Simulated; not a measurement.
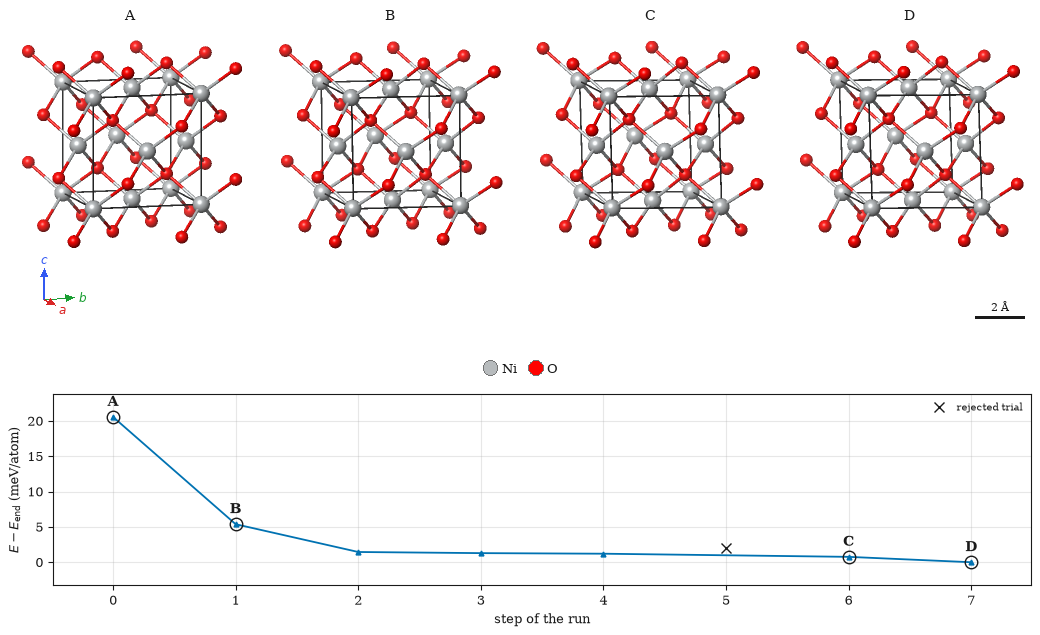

Frames of a relaxation of a crystal of NiO (built on the zincblende type), marked on the history of the run. A ball-and-stick model of the conventional cell (2 times the calculation's cell), seen slightly off an axis. Lengths and directions refer to the drawn axes.

Method: DFT PBE+U, scalar-relativistic, plane waves, PAW.

Input file:
```yaml
crystal:
  lattice:
    - [0.0, 2.3247345634, 2.3247345634]
    - [4.6494691268, 2.3247345634, 2.3247345634]
    - [4.6494691268, 4.6494691268, 0.0]
  atoms:
    - { symbol: Ni, position: [0.0, 0.0, 0.0], spin: 1.86 }
    - { symbol: O, position: [0.25, 0.25, 0.0] }
    - { symbol: Ni, position: [0.0, 0.0, 0.5], spin: -1.86 }
    - { symbol: O, position: [0.25, 0.25, 0.5] }
basis:
  ecutwfc: 420
  ecutrho_ratio: 4
kpoints:
  mp_grid: { grid: [10, 10, 5] }
hamiltonian:
  xc: pbe
  hubbard: { sites: [{ species: Ni, l: d, u_eff: 6.2 }] }
scf:
  occupations: { method: gaussian, width: 0.05 }
  lower_state_search: "off"
output:
  forces: true
  stress: true
  eigenvalues: true
  populations: true
magnetization:
  spin_polarized: true
relax:
  f_tol: 0.01
  max_steps: 40
  cell: { stress_tol: 0.1, fix: [volume] }
checkpoint:
  read: start.run
  write: ck
  compress: false
  write_wavefunctions: false
  write_every: 100000
```

Launched with:
```bash
dft run input.yaml --threads 2 --pin off --max-ram 2662MiB --backend cpu --events-out ev --progress --plain --runs-dir out
```

What happens along the run?

Answer. The run was cut off at its time limit before the relaxation converged, so the last structure is only a point on the way. After 6 accepted moves (7 points after the start) the energy has fallen by 20.6 meV per atom. The largest force component goes from 0.41 to 0.14 eV/Å. The pressure goes from −0.62 to −1.80 GPa. The line search rejected the trial step at point 5 of the run, counted from 0. The largest moves relative to the cell, 0.074 Å, are those of O2 and O4. O2 goes roughly along [1 1 −1]. Largest moves by element: O 0.074 Å, Ni 0.036 Å. The drawn cell changes at constant volume: a 4.649 → 4.495 Å (−3.3 %), b = c 4.649 → 4.734 Å (+1.8 %), α 90.0° → 93.8°. Near-neighbour distances that change, for instance: Ni1–O4 2.013 → 2.071 Å, Ni1–O4 (another image) 2.013 → 1.983 Å, Ni1–O2 2.013 → 2.009 Å. Bond angles that change, for instance: Ni3–O2–Ni3 109.5° → 117.0°, O4–Ni1–O4 109.5° → 117.0°, Ni1–O2–Ni3 109.5° → 105.5°. The space group (tolerance 0.01 Å) goes from F-43m (No. 216) to Pmn2_1 (No. 31). From step 0 to 1: O atoms move most (0.05 Å), energy −15.2 meV per atom. From step 1 to 6: O atoms move most (0.03 Å), energy −4.6 meV per atom. From step 6 to 7: Ni atoms move most (0.02 Å), energy −0.8 meV per atom.

| step | E − E(0), meV/atom | largest force component, eV/Å | pressure, GPa | note |
| --- | --- | --- | --- | --- |
| 0 | 0.00 | 0.4079 | -0.62 |  |
| 1 | -15.18 | 0.2104 | -1.16 |  |
| 2 | -19.11 | 0.0329 | -1.91 |  |
| 3 | -19.27 | 0.0171 | -1.78 |  |
| 4 | -19.35 | 0.0094 | -1.74 |  |
| 5 | -18.59 | 0.2336 | -1.74 | rejected |
| 6 | -19.80 | 0.0650 | -1.69 |  |
| 7 | -20.56 | 0.1411 | -1.80 |  |

Run time: the PBE+U fixed-volume relaxation behind this (4 atoms in its input) was stopped at its time limit after 6.6 min of wall time on 2 threads of Arm Neoverse V2, with a peak memory of 0.85 GiB. The host was shared, so the time is rough. The program was a development build.
